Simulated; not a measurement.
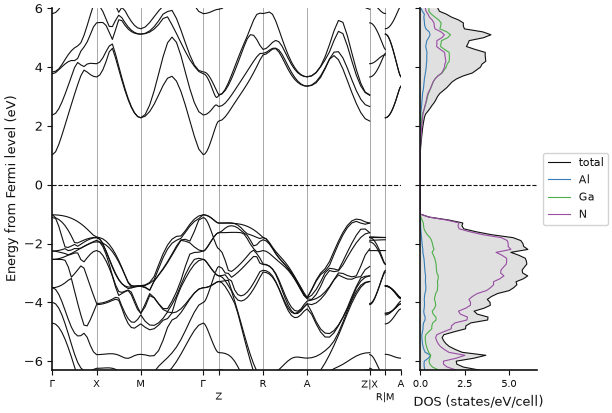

Band structure and density of states of AlGa3N4, space group P-4m2 (No. 115), 8 atoms in the cell. DFT PBE, scalar-relativistic, plane waves, PAW, no spin polarisation, 8×8×4 k mesh, 420 eV cutoff. Energies are counted from the Fermi level. The partial curves are projected on Löwdin-orthogonalised atomic shells.

The material is gapped. The gap along this path is 2.05 eV and direct: both edges lie at Γ. Two bands meet at the valence-band top at Γ: it is doubly degenerate (spin aside). The next level lies only 0.10 eV lower. The top valence band spans 2.8 eV and the lowest conduction band 3.6 eV. The direct gaps are 5.44 eV at X, 2.05 eV at Γ and 7.19 eV at A.

The structure is an invented one, so it need not be a known or stable phase.

Cost: a run of the PBE single point behind this (8 atoms in its input) needed 4 min of wall time on one thread of Intel Xeon Platinum 8259CL (Skylake/Cascade Lake), with a peak memory of 0.66 GiB. The host was shared with other jobs. The program was a development build.
